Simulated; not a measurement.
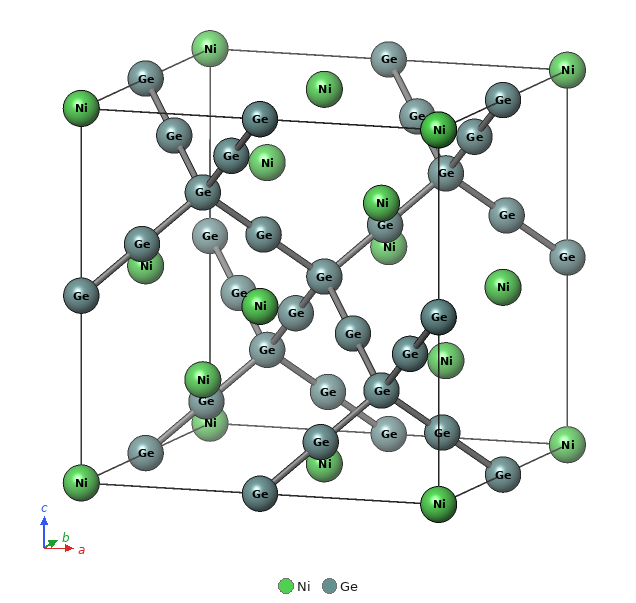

The crystal in a ball-and-stick representation, seen slightly off an axis. Atoms at the boundary of the conventional unit cell (the box) are drawn once for each face, edge or corner they touch. Cell: a = 11.12 Å, b = 11.12 Å, c = 11.12 Å, α = 90.00°, β = 90.00°, γ = 90.00°.

Its origin is a random cell made by a generator, so it need not be a real form of the compound. Earlier steps of the study, as a rule a relaxation of our own, may have changed the cell and positions, so they can lie some per cent off the listed ones. It went into a calculation with the program.

Notes on the structure:

Formula: NiGe$_{3}$. The symmetry is that of Fd-3m (No. 227), on a face-centred cubic lattice. Cell content 8 Ni, 24 Ge; Z = 8. Ge takes two kinds of site: 16d with two Ge in a linear arrangement at about 2.4 Å; 8b with four Ge in a tetrahedral arrangement at about 2.4 Å. The bonds build a three-dimensional framework; Ni atoms get no bond from the drawing's distance rule.

All computed values are from the program, DFT PBE, scalar-relativistic, plane waves, PAW. Settings: plane waves up to 420 eV, k-points about 0.16 Å⁻¹ apart, Gaussian smearing of 0.1 eV, collinear spins.

Which atoms carry magnetic moments in this run, and how do they order?

The state reached is ferromagnetic. Sizes: Ni 1.3 μB; net moment 2.6 μB in the run's cell of 8 atoms.

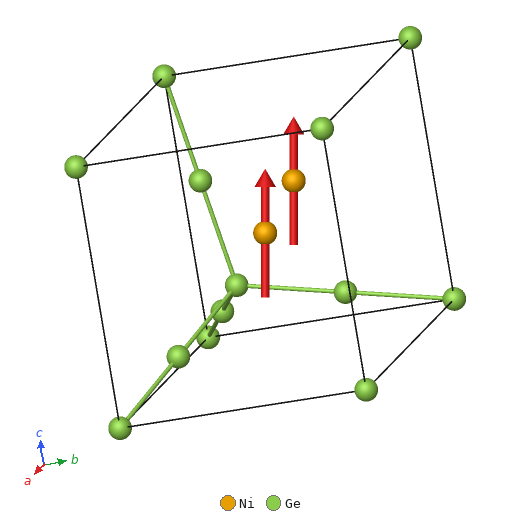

Site moments above 0.25 μB as arrows, small induced ones on non-metal atoms left out (red along the largest or up, blue against, purple across). The run's cell of 8 atoms is drawn, so axes and origin can differ from the first picture.

What is the electronic character?

No gap: in this calculation bands cross the Fermi level.

What does a Bader analysis give?

Ni +0.08 e; Ge -0.03 e.

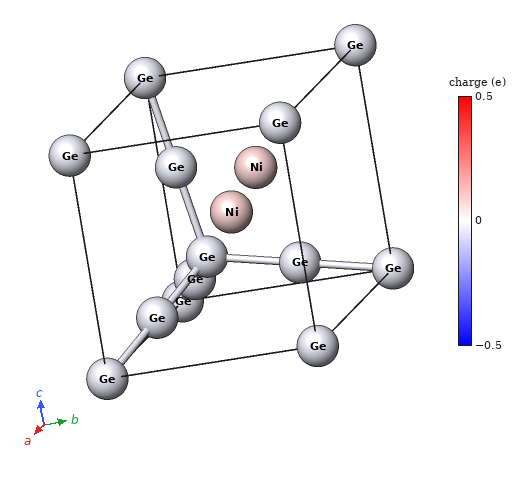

The atoms coloured by those charges. The run's cell of 8 atoms is drawn, so axes and origin can differ from the first picture.

Do the forces and the stress vanish for this geometry?

Yes. All forces vanish to within 0.01 eV/Å. The pressure is 0.0 GPa, close to zero.

Timing: the PBE single point behind this (8 atoms in its input) took 14 min on one thread of Arm Neoverse V1, with a peak memory of 2.1 GiB. Command: `dft run input.yaml --threads 1 --pin off --max-ram 2560MiB --backend cpu --events-out ev --progress --plain --runs-dir out`. The host was shared, and the program was a development build.
